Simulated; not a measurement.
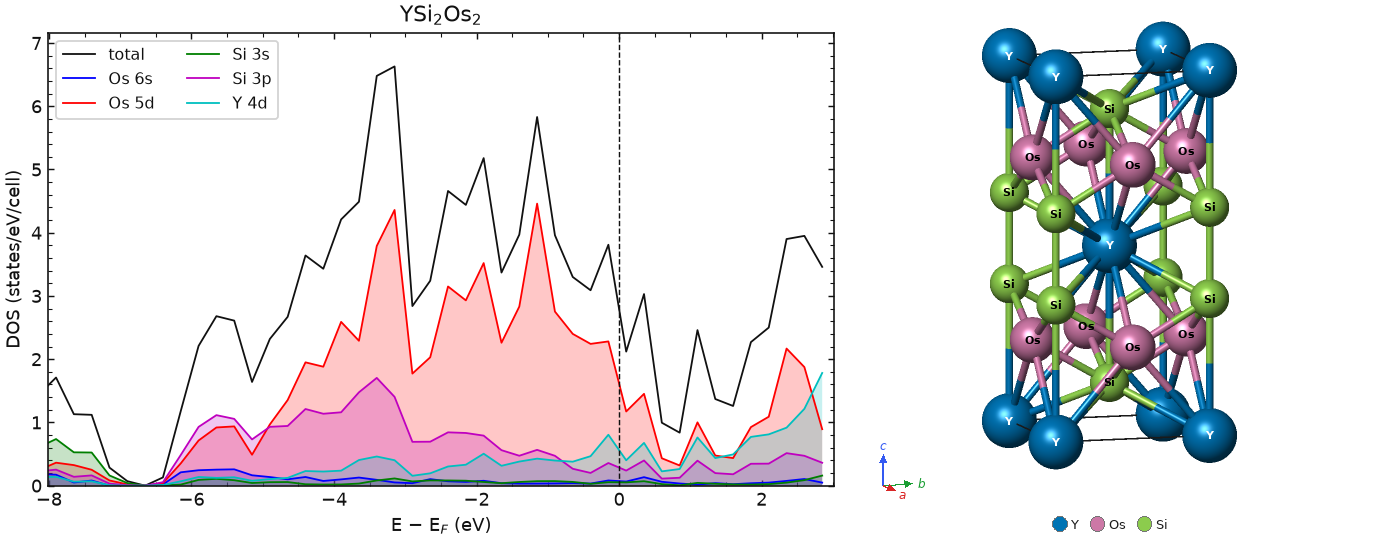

Density of states, beside the structure. Energies are counted from the Fermi level. The partial curves are projected on Löwdin-orthogonalised atomic shells.

This input was run:

```
crystal:
  lattice:
    - [0.0, 4.179981, 0.0]
    - [4.179981, 0.0, 0.0]
    - [2.08999, 2.08999, -4.796411]
  atoms:
    - { symbol: "Y", position: [0.0, 0.0, 0.0] }
    - { symbol: Os, position: [0.75, 0.25, 0.5] }
    - { symbol: Os, position: [0.25, 0.75, 0.5] }
    - { symbol: Si, position: [0.375, 0.375, 0.25] }
    - { symbol: Si, position: [0.625, 0.625, 0.75] }
  symmetry: { tolerance: 0.0003 }
kpoints:
  mp_grid: { grid: [6, 6, 6], shift: [0, 0, 0] }
  band_path:
    path:
      - [0.0, 0.0, 0.0]
      - [0.5, 0.5, 0.5]
      - [0.5, 0.5, 0.25]
      - [0.0, 0.5, 0.0]
      - [0.0, 0.0, 0.0]
      - [0.0, 0.0, -0.5]
      - [0.0, 0.40506511, -0.29746744]
      - [0.0, 0.59493489, 0.29746744]
      - [0.0, 0.0, 0.0]
      - [0.5, 0.5, 0.5]
      - [0.40506511, 0.59493489, 0.5]
    npoints: 7
magnetization:
  noncollinear: true
  spin_orbit: true
scf:
  occupations: { method: fermi_dirac }
  lower_state_search: "off"
  max_iter: 200
hamiltonian:
  pseudopotentials: { kind: paw_fr }
  xc: pbe
basis:
  ecutwfc: 420
  fft_grid_basis: typed
output:
  forces: true
  stress: true
  eigenvalues: true
  bader: true
  populations: true
  elf: true
  write_potential: true
  volumetric_format: npy
  dos:
    e_range: [-12, 8]
    de: 0.05
    projected: { site_lists: { Os: [Os], Si: [Si], "Y": ["Y"] } }
    method: { smearing: { sigma: 0.1, scheme: gaussian } }
checkpoint:
  read: saved_state
```

Run as:
```bash
dft run input.yaml --threads 2 --pin off --max-ram 5120MiB --backend cpu --events-out ev --progress --plain --runs-dir out
```

Q: Metal or insulator, and how many states lie at the Fermi level?

A: It is a metal. The density of states at the Fermi level is about 3 per eV and cell (mean within 0.25 eV), or 0.59 per atom.

Q: Which states dominate at the Fermi level?

A: By projected weight, the states within 0.3 eV of the Fermi level are Os 5d (60 %) and Y 4d (20 %).

The structure was built from a prototype or by substitution, so it need not be a known phase. The atoms aren't at rest in this cell (largest force 0.5 eV/Å), so the relaxed material can differ.

The run behind this (5 atoms in its input) took 48 s (wall time) on 2 threads of Intel Xeon 6975P-C (Granite Rapids), with a peak memory of 0.86 GiB. The host was shared, and the program was a development build.
